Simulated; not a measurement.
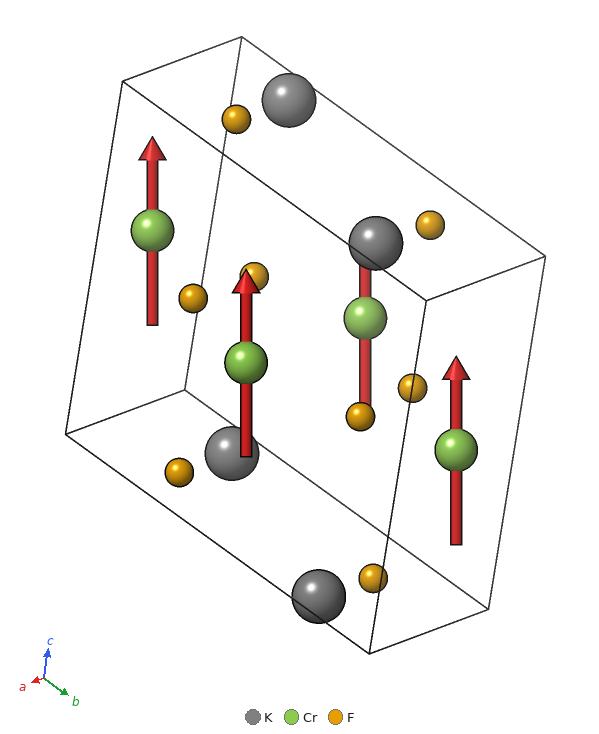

We look at a spheres-only model of the crystal slightly off an axis. Lines trace the edges of the cell (the run's own, in a reduced setting). Arrows are the site magnetic moments above 0.25 μB (those induced on non-metal atoms are left out); longer means larger, and red and blue are up and down (without spin-orbit coupling the axis itself is arbitrary).

This is the lowest state found for KCrF3. Computational set-up: DFT, PAW plane waves, r2SCAN, a basis cut at 500 eV, k-points about 0.37 Å⁻¹ apart, Fermi-Dirac smearing of 0.027 eV, collinear spins.

Describe the spin arrangement.

Answer. Ferromagnetic (within this cell). Site moments: 2 Cr +2.9 μB. The net spin moment of the whole cell is 8.0 μB, including what lies between the atoms and on sites without an arrow.

The model is a known structure type with the cell strained and the atoms shaken on purpose; its atoms and cell weren't optimised. It was run through an electronic-structure code as a DFT input.

At this level of theory the cell isn't at rest (force components up to 1.9 eV/Å), so its distances can differ from those at equilibrium, the more so the softer the solid, and its magnetic state may change on relaxation.

Timing: the run behind this (10 atoms in its input) took 2.6 min of wall time on 2 threads (processor not recorded). The program was a development build.
